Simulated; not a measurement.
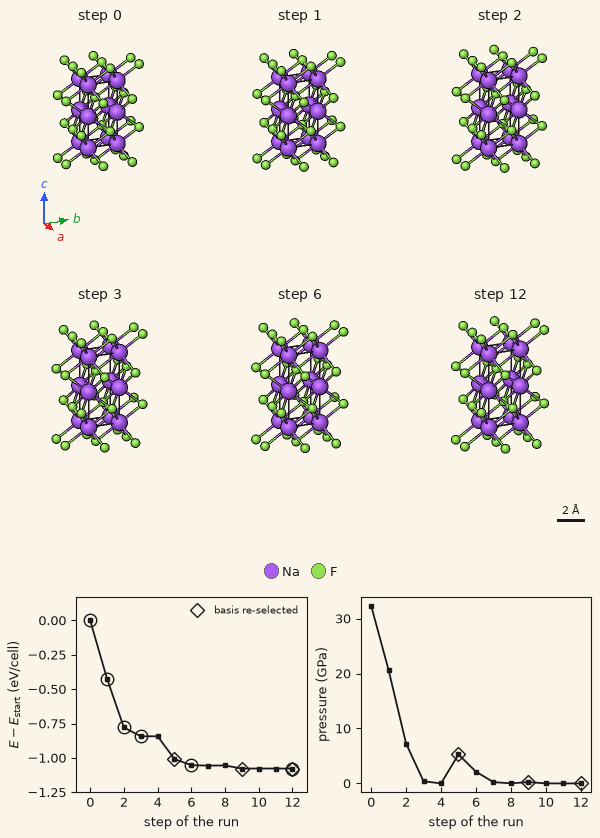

Frames of a relaxation of solid NaF (built on the NiAs type), marked on the history of the run. Style: ball-and-stick. Shown: the cell of the calculation, slightly off an axis.

Computed with DFT, PBEsol, plane waves, PAW. (plane-wave cutoff 420 eV; k-point mesh 9 × 9 × 4; occupations fermi dirac; smearing width 0.03 eV; no spin polarisation; cell and atoms relaxed; force threshold 0.01 eV/Å; at most 120 steps)

Q: Describe the path.

A: After 9 accepted moves (12 points after the start) the energy has fallen by 1.078 eV per cell of the calculation. All forces vanish by symmetry, so only the cell relaxes. Pressure: 32.35 GPa at the start and 0.01 GPa at the end. At 3 points the geometry stayed and the basis and grid were re-selected for the new cell (energy shift of 0.165 eV per cell of the calculation at most each time). The atoms keep their places relative to the cell (all moves are under 0.005 Å). The drawn cell changes as follows: a = b 2.950 → 3.202 Å (+8.5 %), c 4.809 → 5.613 Å (+16.7 %); the volume changes by +37.4 %. Among the contacts that change: Na–Na 2.404 → 2.806 Å, Na–Na 2.950 → 3.202 Å, F–Na 2.085 → 2.321 Å. Bond angles that change, for instance: Na–F–Na 70.4° → 74.4°, F–Na–F 89.9° → 92.8°, Na–F–Na 90.1° → 87.2°. The space group stays P6_3/mmc (No. 194). Energy changes below include the shifts from bases selected anew. From step 0 to 1: volume +7.3 %, energy −0.424 eV per cell of the calculation. From step 1 to 2: volume +10.4 %, energy −0.354 eV per cell of the calculation. From step 2 to 3: volume +5.8 %, energy −64.2 meV per cell of the calculation. From step 3 to 6: volume +5.1 %, energy −0.210 eV per cell of the calculation. From step 6 to 12: volume +4.3 %, energy −24.9 meV per cell of the calculation.

```csv
step,"E − E(0), meV/atom","pressure, GPa","volume, Å³/atom",note
0,0.00,32.35,9.062,
1,-106.10,20.62,9.721,
2,-194.67,7.26,10.734,
3,-210.71,0.40,11.361,
4,-210.63,0.00,11.405,
5,-252.01,5.27,11.405,"same geometry, new basis"
6,-263.23,2.14,11.946,
7,-263.99,0.24,12.345,
8,-263.68,0.02,12.397,
9,-269.40,0.24,12.397,"same geometry, new basis"
10,-269.27,0.01,12.454,
11,-269.27,0.00,12.456,
12,-269.46,0.01,12.456,"same geometry, new basis"
```

Time and hardware: the PBEsol relaxation behind this (4 atoms in its input) took 19 s (wall time) on 2 threads of Intel Xeon at 2.5 GHz (Skylake/Cascade Lake), with a peak memory of 0.35 GiB. Launch command: `dft run input.yaml --threads 2 --pin off --max-ram 2211MiB --backend cpu --events-out ev --progress --plain --runs-dir out`. The host was shared, and the program was a development build.
